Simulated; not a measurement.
## Energy of TlS along an even scaling of the cell

System: TlS (Fm-3m, 2 atoms in the cell).
Method: DFT PBE, scalar-relativistic, plane waves, PAW, no spin polarisation.

The 5 runs differ only in the geometry, by an even scaling of the cell at fixed fractional positions. The structure was made by a generator, so it may or may not be a known phase.

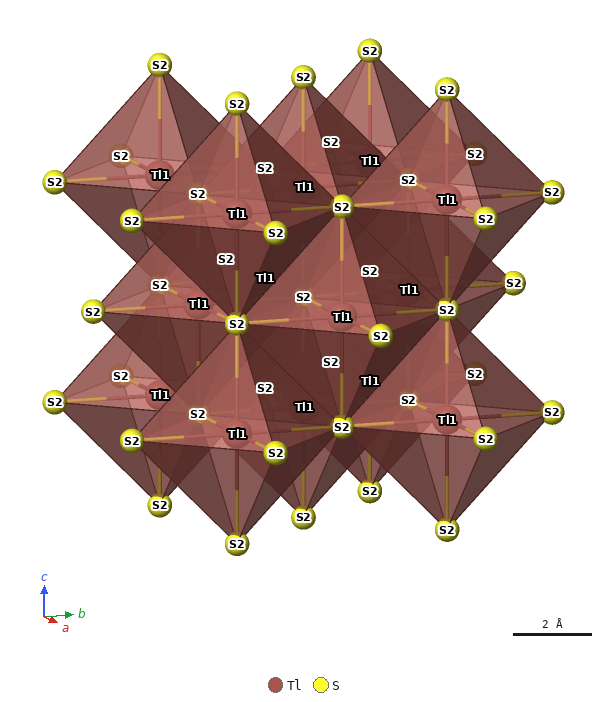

Figure 1. The structure of run 3 (polyhedral view of the cell 4 times as large as that of the calculation, set on its symmetry axes, seen slightly off an axis; polyhedra are completed across the faces of the cell; atoms are numbered from 1 in the order of the input).

### Input of run 3
```yaml
crystal:
  lattice:
    - [0.0, 2.8983683713, 2.8983683713]
    - [2.8983683713, 0.0, 2.8983683713]
    - [2.8983683713, 2.8983683713, 0.0]
  atoms:
    - { symbol: Tl, position: [0.0, 0.0, 0.0] }
    - { symbol: S, position: [0.5, 0.5, 0.5] }
basis:
  ecutwfc: 420
kpoints:
  mp_grid: { grid: [16, 16, 16] }
hamiltonian:
  xc: pbe
scf:
  occupations: { method: gaussian, width: 0.1 }
output:
  forces: true
  stress: true
  eigenvalues: true
```

Command:
```bash
dft run input.yaml --threads 1 --pin off --max-ram 2560MiB --backend cpu --events-out ev --progress --plain --runs-dir out
```

Run 4 differs from it as follows:
```diff
-    - [0.0, 2.8983683713, 2.8983683713]
-    - [2.8983683713, 0.0, 2.8983683713]
-    - [2.8983683713, 2.8983683713, 0.0]
+    - [0.0, 2.9853708788, 2.9853708788]
+    - [2.9853708788, 0.0, 2.9853708788]
+    - [2.9853708788, 2.9853708788, 0.0]
```

### Results, with one run withheld

| run | volume per atom (Å³) | free energy per atom, from the lowest run given (meV) | pressure (GPa) |
| --- | --- | --- | --- |
| 1 | 22.089 | 64.07 | 8.18 |
| 2 | 23.595 | 11.29 | 3.34 |
| 3 | 24.348 | 0.00 | 1.52 |
| 4 | 26.607 | ? | ? |
| 5 | 27.611 | 26.08 | −3.40 |

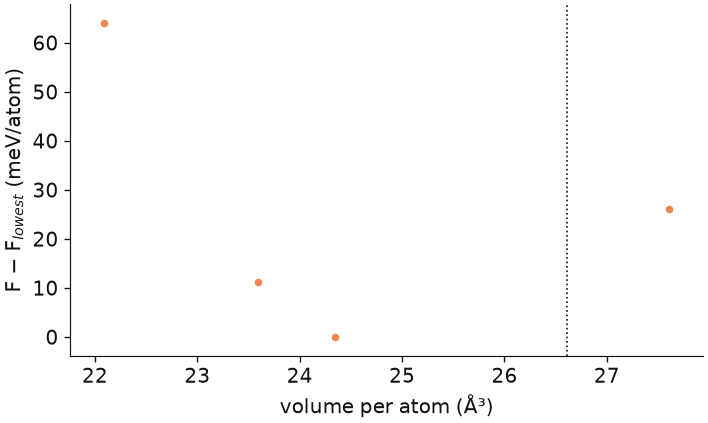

Figure 2. Free energy per atom of the runs given; the dotted line marks run 4.

Fit the runs given and predict run 4.

A quadratic polynomial in V^(−2/3) (the Birch–Murnaghan form), fitted to the 4 runs given, misses them by at most 0.28 meV per atom. With x = V^(−2/3) − 0.11927 Å⁻², it reads F = 0.51572 + 3420.7 x + 6.1509e+05 x² (meV per atom). At run 4 it gives 7.06 meV per atom, and the run itself gives 8.05. The slope of the fit gives a pressure −dF/dV of −2.38 GPa there, and the run prints −2.30 GPa. The two needn't agree exactly: the fit is approximate, and the printed stress is taken on a finite basis. The fit has its minimum at 25.152 Å³ per atom, where V d²F/dV² gives 47.3 GPa: the bulk modulus at this level, since symmetry fixes the shape and the positions. So low a polynomial doesn't follow these energies more closely.

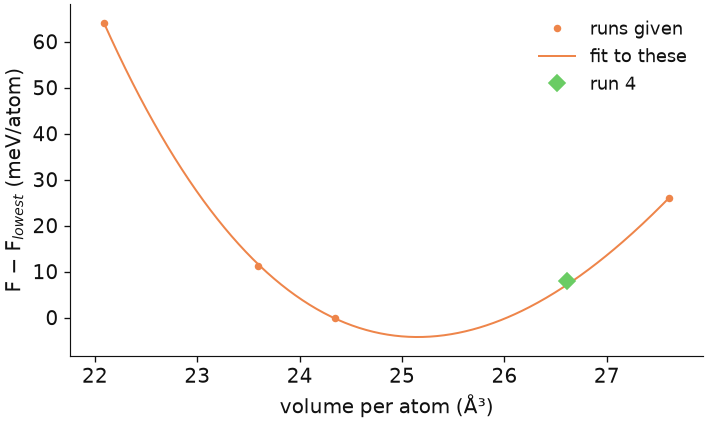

Figure 3. The fit and the withheld run.

### Output, shortened to warnings, some set-up lines, iterations and results (run 4)
```
Basis set: ecut = 420 eV, 1037 PW (Γ), exchange–correlation on 60×60×60 points (8 copies of the dense FFT grid, shifted against one another)
Symmetry: 48 space group operations
k-points: 145 of 4096
Initial density: superposition of atomic densities (neutral atoms: chi_scale 0, normalization atom), corrected by the library's trained network
[...]
SCF iter   1: F=—  HF=-12346.555738 eV  |F-HF|=—  |Δ(HF+E_count)|=         —  Δρ=9.06e-4  dr2=6.53e-4  ethr=1.77e-3  ⟨swp⟩=5.3  Hψ=11356  notcnv=0
SCF iter   2: F=—  HF=-12346.554149 eV  |F-HF|=—  |Δ(HF+E_count)|=   1.59e-3  Δρ=5.03e-4  dr2=1.00e-4  ethr=3.44e-6  ⟨swp⟩=2.1  Hψ=4246  notcnv=0
SCF iter   3: F=—  HF=-12346.554178 eV  |F-HF|=—  |Δ(HF+E_count)|=   2.88e-5  Δρ=1.54e-4  dr2=1.41e-5  ethr=5.29e-7  ⟨swp⟩=2.1  Hψ=3389  notcnv=0
SCF iter   4: F=—  HF=-12346.554181 eV  |F-HF|=—  |Δ(HF+E_count)|=   3.15e-6  Δρ=6.16e-5  dr2=3.32e-6  ethr=7.43e-8  ⟨swp⟩=2.0  Hψ=2296  notcnv=0
SCF iter   5: F=—  HF=-12346.554182 eV  |F-HF|=—  |Δ(HF+E_count)|=   1.44e-6  Δρ=1.08e-5  dr2=1.10e-7  ethr=1.75e-8  ⟨swp⟩=2.4  Hψ=3264  notcnv=0
SCF iter   6: F=-12346.554182 eV  HF=-12346.554182 eV  |F-HF|=1.71e-8  |Δ(HF+E_count)|=   1.42e-7  Δρ=4.01e-6  dr2=1.10e-8  ethr=5.26e-10  ⟨swp⟩=5.5  Hψ=9489  notcnv=0
SCF 1 converged in 6 iterations: F = -12346.554182 eV  dr2 = 1.10e-8
SCF converged after 6 iterations
Free energy (F): -12346.554182 eV
Harris-Foulkes:  -12346.554182 eV  (|F-HF|=1.71e-8)
Internal energy: -12346.547690 eV  (E = F + TS)
E sigma→0 (E₀):  -12346.550936 eV
Entropy (-TS):   -0.006493 eV (-3.246 meV/atom)
Fermi energy:    6.877473 eV
--- Per-component energies (eV) ---
  E_band       = -20.298069
  E_kinetic    = 438.636781
  E_local      = -1104.635106  (includes V_loc(G=0)·N_el)
  E_nonlocal   = 346.556868
  E_hartree    = 403.224798
  E_xc         = -325.613966
  E_vxc        = -226.681061  (∫ρ·V_xc dr)
  E_paw        = -10766.349443  (= ΣΔE_a)
  E_vpaw       = -280.624671  (= ΣTr[D̂ρ^β])
  E_aug_tail   = 0.000036  (compensation charges beyond the density's cutoff)
  E_ewald      = -1338.367657
  E_smearing   = -0.006493  (= −TS)
  E_closure    = 0.000000  (closes the sum)
  Σ components = -12346.554182   (vs F -12346.554182, Δ=0.00e0)
--- Forces (eV/Å), atoms counted from 1 ---
  atom   1  Tl    -0.00000000     0.00000000    -0.00000000
  atom   2  S      0.00000000     0.00000000    -0.00000000
  max |Σ_I F_I| component: 4.21e-30 eV/Å
--- Stress (GPa, compression-positive) ---
       -2.300075       0.000000      -0.000000
        0.000000      -2.300075      -0.000000
       -0.000000       0.000000      -2.300075
  P = ⅓ Tr σ = -2.3001 GPa (-23.001 kbar)
```

Notes: Spin–orbit coupling is left out, which matters for Tl. The cell holds an odd number of electrons but the run has no spin polarisation, so it comes out as a metal.

Time and hardware: 5 timed runs behind this (PBE single point; inputs of 2 atoms) took 4.3 to 4.9 s of wall time each (median 4.6 s), on one thread of Arm Neoverse V1. The hosts were shared, so the times are rough. The program was a development build.
